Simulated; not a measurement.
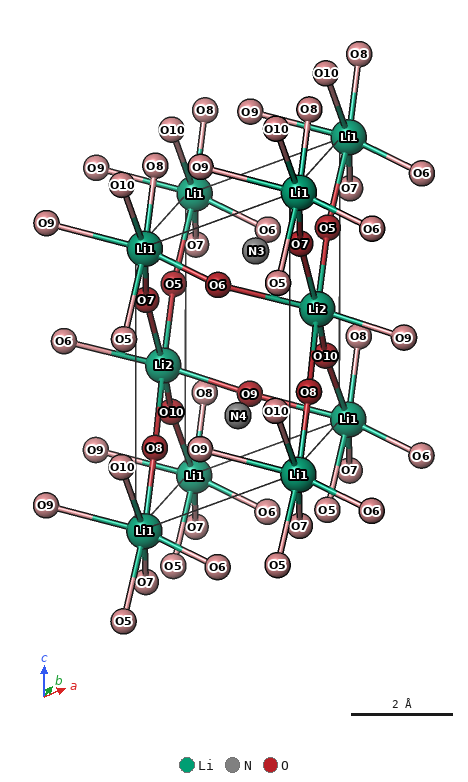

Figure 1. The input geometry of run A (ball-and-stick view of the cell of the calculation, seen slightly off an axis; neighbours outside the cell are drawn fainter; atoms are numbered from 1 in the order of the input).

## LiNO3: a changed input and its effect

System: LiNO3 (10 atoms in the cell).
Method of run A: DFT, r2SCAN, dispersion d3bjatm, plane waves, PAW, no spin polarisation.

The structure is a generated one, with these elements put on the sites of a known structure type; it need not be a known phase. Text and figures count atoms from 1; the logs count them from 0 in places.

## Input file, run A
```yaml
crystal:
  lattice:
    - [1.90251726, -4.35505782, -0.0022033]
    - [0.01756139, 2.61599735, -3.99635341]
    - [5.78489008, 0.02053844, -0.01233706]
  atoms:
    - { symbol: Li, position: [0.041797, 0.049651, 0.986722] }
    - { symbol: Li, position: [0.006505, 0.533159, 0.485635] }
    - { symbol: "N", position: [0.51713, 0.806795, 0.736232] }
    - { symbol: "N", position: [0.561611, 0.319071, 0.239459] }
    - { symbol: O, position: [0.993572, 0.782659, 0.728722] }
    - { symbol: O, position: [0.474694, 0.182872, 0.746642] }
    - { symbol: O, position: [0.977891, 0.276979, 0.774169] }
    - { symbol: O, position: [0.053219, 0.223277, 0.245051] }
    - { symbol: O, position: [0.496595, 0.759682, 0.243387] }
    - { symbol: O, position: [0.98946, 0.74925, 0.282628] }
kpoints:
  mp_grid: { grid: [5, 5, 4], shift: [0.0, 0.5, 0.5] }
magnetization:
  spin_polarized: false
scf:
  occupations: { method: fermi_dirac, width: 0.0125 }
  initial_density: { chi_scale: 0.0 }
hamiltonian:
  pseudopotentials: { kind: paw }
  xc: r2scan
  dispersion: d3bjatm
basis:
  ecutwfc: 500
output:
  forces: true
  stress: true
  eigenvalues: true
```

Command:
```bash
dft run input.yaml --threads 1 --pin off --max-ram 2560MiB --backend cpu --events-out ev --progress --plain --runs-dir out
```

Hardware: 1 thread of Arm Neoverse V2, 24 GiB of memory available, shared host.

## Output, shortened to warnings, some set-up lines, iterations and results (run A)
```
Basis set: ecut = 500 eV, 2567 PW (Γ), exchange–correlation on 144×144×180 points (64 copies of the dense FFT grid, shifted against one another)
Symmetry: 1 space group operations
k-points: 50 of 100 (time reversal used)
Initial density: superposition of atomic densities (chi_scale 0, normalization cell)
[...]
SCF iter   1: F=—  HF=-4567.997095 eV  |F-HF|=—  |Δ(HF+E_count)|=         —  Δρ=2.21e-1  dr2=7.40e1  dr2_τ=4.57e0  ethr=3.10e-3  ⟨swp⟩=6.0  Hψ=6427  notcnv=0
SCF iter   2: F=—  HF=-4577.201456 eV  |F-HF|=—  |Δ(HF+E_count)|=    9.20e0  Δρ=3.71e-1  dr2=1.71e2  dr2_τ=2.36e1  ethr=3.10e-3  ⟨swp⟩=3.0  Hψ=4896  notcnv=0  defer=100  …
SCF iter   3: F=—  HF=-4558.920292 eV  |F-HF|=—  |Δ(HF+E_count)|=    1.83e1  Δρ=7.54e-2  dr2=5.09e0  dr2_τ=3.68e-1  ethr=3.10e-3  ⟨swp⟩=3.0  Hψ=4149  notcnv=0  defer=100
SCF iter   4: F=—  HF=-4558.600471 eV  |F-HF|=—  |Δ(HF+E_count)|=   3.20e-1  Δρ=6.31e-2  dr2=2.33e0  dr2_τ=2.16e-1  ethr=3.10e-3  ⟨swp⟩=2.0  Hψ=2564  notcnv=0  defer=100
SCF iter   5: F=—  HF=-4558.544269 eV  |F-HF|=—  |Δ(HF+E_count)|=   5.62e-2  Δρ=5.74e-2  dr2=4.47e0  dr2_τ=4.25e-1  ethr=3.10e-3  ⟨swp⟩=2.0  Hψ=2116  notcnv=0  defer=100
[... 14 lines ...]
SCF iter  20: F=—  HF=-4558.324080 eV  |F-HF|=—  |Δ(HF+E_count)|=   9.63e-7  Δρ=1.15e-4  dr2=1.61e-5  dr2_τ=1.23e-6  ethr=5.41e-9  ⟨swp⟩=2.2  Hψ=2755  notcnv=0  defer=100  …
SCF iter  21: F=—  HF=-4558.324079 eV  |F-HF|=—  |Δ(HF+E_count)|=   8.79e-7  Δρ=2.58e-5  dr2=8.84e-7  dr2_τ=6.93e-8  ethr=5.41e-9  ⟨swp⟩=1.5  Hψ=2085  notcnv=0  defer=100
SCF iter  22: F=—  HF=-4558.324079 eV  |F-HF|=—  |Δ(HF+E_count)|=   1.60e-8  Δρ=3.13e-5  dr2=1.34e-6  dr2_τ=1.49e-7  ethr=1.70e-9  ⟨swp⟩=1.0  Hψ=1700  notcnv=0  defer=100
SCF iter  23: F=-4558.324079 eV  HF=-4558.324079 eV  |F-HF|=2.91e-8  |Δ(HF+E_count)|=   6.13e-8  Δρ=8.27e-6  dr2=6.92e-8  dr2_τ=6.63e-9  ethr=1.92e-10  ⟨swp⟩=9.9  Hψ=6753  …
SCF 1 converged in 23 iterations: F = -4558.324079 eV  dr2 = 6.92e-8
SCF converged after 23 iterations
Free energy (F): -4558.324079 eV
Harris-Foulkes:  -4558.324079 eV  (|F-HF|=2.91e-8)
Internal energy: -4558.318285 eV  (E = F + TS)
E sigma→0 (E₀):  -4558.321182 eV
Entropy (-TS):   -0.005793 eV (-0.579 meV/atom)
Fermi energy:    1.407329 eV
--- Per-component energies (eV) ---
  E_band       = -430.936257
  E_kinetic    = 1280.256974
  E_local      = -2580.623362  (includes V_loc(G=0)·N_el)
  E_nonlocal   = 317.189618
  E_hartree    = 782.873991
  E_xc         = -552.953944
  E_vxc        = -798.742362  (∫ρ·V_xc dr)
  E_paw        = -1243.161942  (= ΣΔE_a)
  E_vpaw       = -268.888472  (= ΣTr[D̂ρ^β])
  E_aug_tail   = 0.005220  (compensation charges beyond the density's cutoff)
  E_vtau       = 54.115332  (kinetic-family band-sum trace: ∫τ·v_τ [+ j·A + Jᵃ·Aᵃ] dr)
  E_ewald      = -2561.194721
  E_disp       = -0.459344  (pairwise vdW)
  E_core_change = -0.250775  (= ΣΔE_core)
  E_smearing   = -0.005793  (= −TS)
  E_closure    = -0.000000  (closes the sum)
  Σ components = -4558.324079   (vs F -4558.324079, Δ=0.00e0)
--- Forces (eV/Å), atoms counted from 1 ---
  atom   1  Li    -0.17522244     0.76938235     1.37327249
  atom   2  Li     1.94124603    -0.94071959     1.84005787
  atom   3  N      0.38334207     1.56985633    -3.56921697
  atom   4  N      0.00587577     1.16799868    -2.53589519
  atom   5  O      0.95696442     0.41911716    -1.09528659
  atom   6  O     -0.98065222    -3.83145094     4.06473598
  atom   7  O     -0.55939446     1.13385976    -0.55734673
  atom   8  O      2.21132122    -1.64148960     0.36253815
  atom   9  O     -0.37083333    -0.18702942     0.87571249
  atom  10  O     -3.41258795     1.54045833    -0.75848067
  max |Σ_I F_I| component: 9.08e-5 eV/Å
--- Stress (GPa, compression-positive) ---
        3.931677       9.349159       9.596542
        9.349147     -19.525202       6.749156
        9.596560       6.749180     -28.043460
  P = ⅓ Tr σ = -14.5457 GPa (-145.457 kbar)
```

The input of run B differs as follows (lines with − go, lines with + come):
```diff
-  occupations: { method: fermi_dirac, width: 0.0125 }
-  initial_density: { chi_scale: 0.0 }
+  occupations: { method: methfessel_paxton, width: 0.1 }
-  dispersion: d3bjatm
```

Predict how the results change.

The total energies belong to different models, so their difference says nothing on which is more stable or more accurate. The pressure goes from −14.55 to −13.98 GPa. The SCF takes 20 iterations against 23. The two runs start from different initial densities, which also moves the count.

## Output, shortened to warnings, some set-up lines, iterations and results (run B)
```
Basis set: ecut = 500 eV, 2567 PW (Γ), exchange–correlation on 144×144×180 points (64 copies of the dense FFT grid, shifted against one another)
Symmetry: 1 space group operations
k-points: 50 of 100 (time reversal used)
Initial density: superposition of atomic densities (neutral atoms: chi_scale 0, normalization atom), corrected by the library's trained network
[...]
SCF iter   1: F=—  HF=-4557.847990 eV  |F-HF|=—  |Δ(HF+E_count)|=         —  Δρ=3.40e-2  dr2=1.35e0  dr2_τ=3.13e-1  ethr=1.77e-3  ⟨swp⟩=5.9  Hψ=7658  notcnv=0
SCF iter   2: F=—  HF=-4558.352933 eV  |F-HF|=—  |Δ(HF+E_count)|=   5.05e-1  S|Δr|=    0.00e0  Δρ=8.34e-2  dr2=8.94e0  dr2_τ=9.14e-1  ethr=1.77e-3  ⟨swp⟩=2.0  Hψ=3500  …
SCF iter   3: F=—  HF=-4557.879600 eV  |F-HF|=—  |Δ(HF+E_count)|=   4.73e-1  S|Δr|=    0.00e0  Δρ=1.76e-2  dr2=2.44e-1  dr2_τ=7.60e-3  ethr=1.77e-3  ⟨swp⟩=2.3  Hψ=2354  …
SCF iter   4: F=—  HF=-4557.893030 eV  |F-HF|=—  |Δ(HF+E_count)|=   1.34e-2  S|Δr|=    0.00e0  Δρ=2.43e-2  dr2=7.69e-1  dr2_τ=6.90e-2  ethr=4.69e-4  ⟨swp⟩=2.0  Hψ=2169  …
SCF iter   5: F=—  HF=-4557.867220 eV  |F-HF|=—  |Δ(HF+E_count)|=   2.58e-2  S|Δr|=    0.00e0  Δρ=1.10e-2  dr2=3.49e-2  dr2_τ=3.28e-3  ethr=4.69e-4  ⟨swp⟩=1.1  Hψ=1833  …
[... 11 lines ...]
SCF iter  17: F=—  HF=-4557.862828 eV  |F-HF|=—  |Δ(HF+E_count)|=   1.37e-7  S|Δr|=    0.00e0  Δρ=2.61e-5  dr2=5.93e-7  dr2_τ=6.00e-8  ethr=3.12e-9  ⟨swp⟩=1.0  Hψ=1700  …
SCF iter  18: F=—  HF=-4557.862828 eV  |F-HF|=—  |Δ(HF+E_count)|=   7.29e-9  S|Δr|=    0.00e0  Δρ=2.10e-5  dr2=4.93e-7  dr2_τ=5.39e-8  ethr=1.14e-9  ⟨swp⟩=1.0  Hψ=1700  …
SCF iter  19: F=—  HF=-4557.862828 eV  |F-HF|=—  |Δ(HF+E_count)|=   1.89e-8  S|Δr|=    0.00e0  Δρ=1.05e-5  dr2=1.00e-7  dr2_τ=1.02e-8  ethr=9.47e-10  ⟨swp⟩=1.0  Hψ=1700  …
SCF iter  20: F=-4557.862828 eV  HF=-4557.862828 eV  |F-HF|=1.04e-8  |Δ(HF+E_count)|=   7.38e-9  S|Δr|=    0.00e0  Δρ=4.36e-6  dr2=2.33e-8  dr2_τ=1.92e-9  ethr=1.92e-10  …
SCF 1 converged in 20 iterations: F = -4557.862828 eV  dr2 = 2.33e-8
SCF converged after 20 iterations
Stability not checked: this state was not tested for a lower state beside it, because cold or Methfessel-Paxton smearing, or corrected tetrahedra, fill the levels in a way that the test cannot read (fill_not_monotonic; see scf.lower_state_search)
Free energy (F): -4557.862828 eV
Harris-Foulkes:  -4557.862828 eV  (|F-HF|=1.04e-8)
Internal energy: -4557.860735 eV  (E = F + TS)
E sigma→0 (E₀):  -4557.862305 eV
Entropy (-TS):   -0.002093 eV (-0.209 meV/atom)
Fermi energy:    1.414811 eV
Step filling:    the computed levels leave a gap of 0.0024 eV = 0.0 smearing widths at the electron count; against every level under it full and every level over it empty, smearing changes F+E_penalty+E_count by -1.359 meV and its σ→0 estimate by -0.836 meV
--- Per-component energies (eV) ---
  E_band       = -430.952571
  E_kinetic    = 1280.257986
  E_local      = -2580.613335  (includes V_loc(G=0)·N_el)
  E_nonlocal   = 317.190664
  E_hartree    = 782.862849
  E_xc         = -552.955214
  E_vxc        = -798.743082  (∫ρ·V_xc dr)
  E_paw        = -1243.163410  (= ΣΔE_a)
  E_vpaw       = -268.890134  (= ΣTr[D̂ρ^β])
  E_aug_tail   = 0.005220  (compensation charges beyond the density's cutoff)
  E_vtau       = 54.114885  (kinetic-family band-sum trace: ∫τ·v_τ [+ j·A + Jᵃ·Aᵃ] dr)
  E_ewald      = -2561.194721
  E_core_change = -0.250775  (= ΣΔE_core)
  E_smearing   = -0.002093  (= −TS)
  E_closure    = -0.000000  (closes the sum)
  Σ components = -4557.862828   (vs F -4557.862828, Δ=0.00e0)
--- Forces (eV/Å), atoms counted from 1 ---
  atom   1  Li    -0.17273545     0.76843960     1.37438473
  atom   2  Li     1.93497334    -0.93982074     1.84413817
  atom   3  N      0.38737746     1.58053351    -3.57325042
  atom   4  N      0.00861023     1.15271488    -2.52797251
  atom   5  O      0.95402041     0.41790905    -1.09941558
  atom   6  O     -0.97850114    -3.83753936     4.07788184
  atom   7  O     -0.55958718     1.13902979    -0.56184543
  atom   8  O      2.21793849    -1.65318331     0.35318660
  atom   9  O     -0.37393091    -0.17405135     0.86171837
  atom  10  O     -3.41818931     1.54592139    -0.74880913
  max |Σ_I F_I| component: 4.65e-5 eV/Å
--- Stress (GPa, compression-positive) ---
        4.486194       9.402453       9.655194
        9.402436     -18.969067       6.723050
        9.655199       6.723077     -27.447542
  P = ⅓ Tr σ = -13.9768 GPa (-139.768 kbar)
```

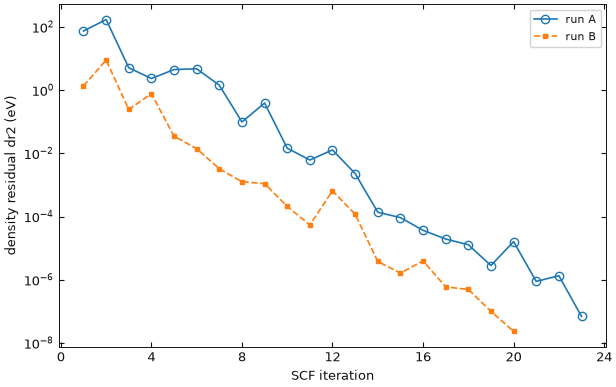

Figure 2. Convergence of the two runs: density residual dr2 against the SCF iteration. Run A takes 23 iterations in all, and run B takes 20.

## The two runs side by side

| quantity | run A | run B |
| --- | --- | --- |
| outcome | converged | converged |
| free energy per atom (eV) | −455.8324 | −455.7863 |
| energy per atom, smearing taken to zero (eV) | −455.8321 | −455.7862 |
| pressure (GPa) | −14.55 | −13.98 |
| largest force (eV/Å) | 5.671 | 5.684 |
| SCF iterations | 23 | 20 |
| irreducible k-points | 50 | 50 |
| plane waves at Γ | 2567 | 2567 |
| wall time (shared host) | 73 s | 61 s |
